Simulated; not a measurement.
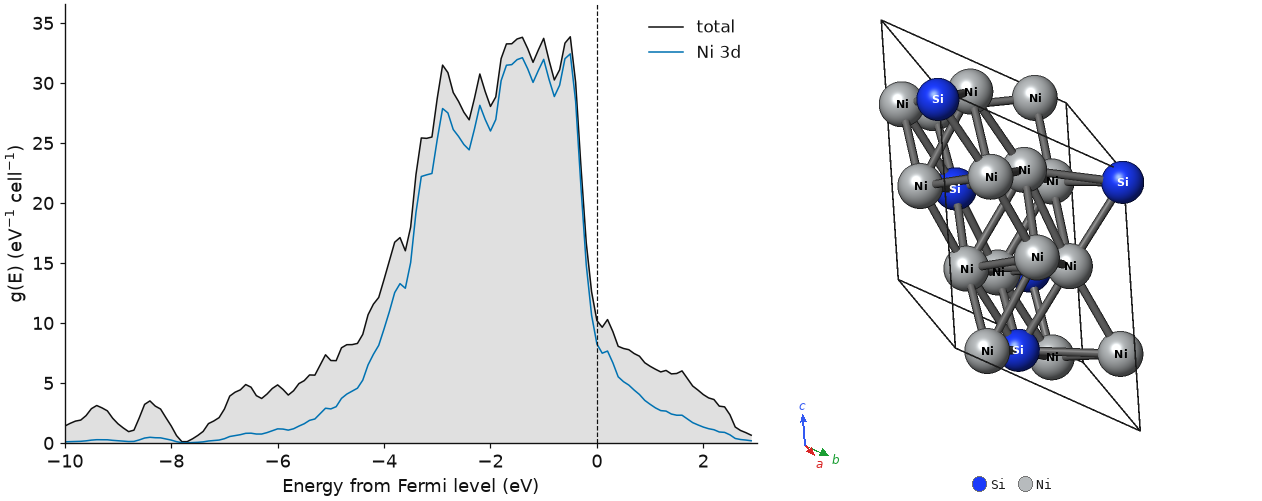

Density of states, beside the structure. Energies are counted from the Fermi level. The partial curves are projected on Löwdin-orthogonalised atomic shells.

Input of the run:

```
crystal:
  lattice:
    - [-3.53654, 3.612456, 3.46714]
    - [3.485087, -3.672151, 3.475381]
    - [3.495034, 3.630644, -3.526834]
  atoms:
    - { symbol: Si, position: [0.9838997742, 0.4697251498, 0.4853379936] }
    - { symbol: Ni, position: [0.492500794, 0.0060097405, 0.5021957233] }
    - { symbol: Ni, position: [0.4975508561, 0.4854602078, 0.9880630086] }
    - { symbol: Si, position: [0.9870061083, 0.0311181094, 0.9844534494] }
    - { symbol: Ni, position: [0.4950628085, 0.7443243057, 0.746209906] }
    - { symbol: Ni, position: [0.003599376, 0.2603265749, 0.7460549883] }
    - { symbol: Si, position: [0.992184894, 0.7588802702, 0.2660374285] }
    - { symbol: Ni, position: [0.4897373002, 0.238987058, 0.2449985888] }
    - { symbol: Ni, position: [0.8036756891, 0.5507603044, 0.7846152847] }
    - { symbol: Ni, position: [0.2286964185, 0.9630474034, 0.7504430961] }
    - { symbol: Ni, position: [0.2441697418, 0.5078330228, 0.2530700804] }
    - { symbol: Ni, position: [0.75809894, 0.9970371804, 0.2436616259] }
    - { symbol: Ni, position: [0.7420275137, 0.7434079061, 0.4895001334] }
    - { symbol: Ni, position: [0.2482665364, 0.2406065249, 0.4885743902] }
    - { symbol: Si, position: [0.295962913, 0.7521759245, 0.0235121061] }
    - { symbol: Ni, position: [0.7502910107, 0.2629314747, 0.0067394889] }
basis:
  ecutwfc: 420
kpoints:
  mp_grid: { grid: [7, 7, 7] }
hamiltonian:
  xc: pbe
scf:
  occupations: { method: gaussian, width: 0.1 }
  n_extra_bands: 8
output:
  forces: true
  stress: true
  eigenvalues: true
  populations: true
  dos:
    method: { smearing: { sigma: 0.1, scheme: gaussian } }
    projected: true
    de: 0.02
  write_density: true
  write_potential: true
  elf: true
  volumetric_format: npy
```

Command:
```bash
dft run input.yaml --threads 4 --pin off --max-ram 9216MiB --backend cpu --events-out ev --progress --plain --runs-dir out
```

Metal or insulator, and how many states lie at the Fermi level?

Answer. It is a metal. The density of states at the Fermi level isn't well fixed here: it changes fast, and within 0.3 eV it runs from 9.3 to 23 per eV and cell.

Where is the centre of the Ni 3d band?

Answer. Over the range shown, the centre of the Ni 3d weight lies 1.9 eV below the Fermi level, and about 90 % of the shell is filled.

Which states dominate at the Fermi level?

Answer. By projected weight, the states within 0.3 eV of the Fermi level are Ni 3d (85 %).

The run has no spin polarisation, so a magnetic state may lie lower.

Time and hardware: the PBE single point behind this (16 atoms in its input) took 3.9 min (wall time) on 4 threads of Arm Neoverse V1, with a peak memory of 2.8 GiB. The host was shared with other jobs. The program was a development build.
